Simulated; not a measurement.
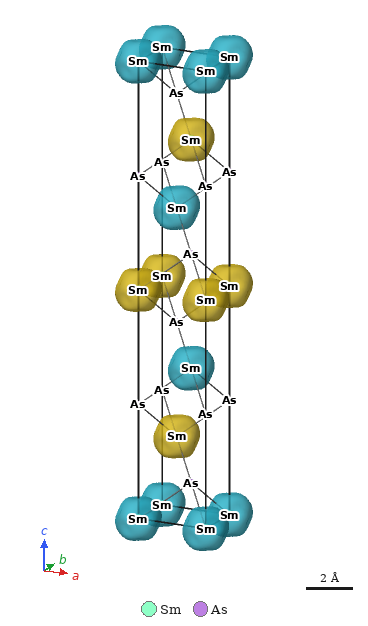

Figure. SmAs. Isosurfaces of the magnetisation density (up minus down) at +0.1 (yellow) and −0.1 e/Å³ (cyan), seen slightly off an axis. Sticks mark near contacts.

Space group Fm-3m; started from the rocksalt prototype; computed pressure about 2 GPa in this cell; the SCF solution may not be the lowest one; Hubbard U of 7 eV on Sm f only; spin-polarised.

All numbers below come from DFT LDA+U, scalar-relativistic, plane waves, PAW.

In a PAW calculation such maps are meaningful between the atoms, not at the nuclei.

```
CELL_PARAMETERS angstrom
2.96050 0.00000 2.96050
-2.96050 2.96050 0.00000
-11.84200 -11.84200 11.84200
ATOMIC_POSITIONS crystal
Sm 0.33333 0.66667 0.16667
Sm 0.00000 0.00000 0.50000
Sm 0.66667 0.33333 0.83333
As 0.00000 0.00000 0.25000
As 0.66667 0.33333 0.58333
As 0.33333 0.66667 0.91667
Sm 0.00000 0.00000 0.00000
Sm 0.66667 0.33333 0.33333
Sm 0.33333 0.66667 0.66667
As 0.66667 0.33333 0.08333
As 0.33333 0.66667 0.41667
As 0.00000 0.00000 0.75000
```

**Where is the spin, and how is it ordered?**

The spin density sits on Sm: +5.7 μB (×3) and −5.7 μB (×3) in one cell of 12 atoms: antiferromagnetic in this solution, which needn't be the ground state, with some nearest magnetic neighbours parallel and some opposed. The cell of the calculation (4 atoms) carries 0.0 μB of net spin moment.

The LDA+U single point behind this (4 atoms in its input) took 9.8 s of wall time on 4 threads of Arm Neoverse V1, with a peak memory of 0.72 GiB. The command was `dft run input.yaml --threads 4 --pin off --max-ram 9216MiB --backend cpu --events-out ev --progress --plain --runs-dir out`. The host was shared, so the time is rough. The program was a development build.
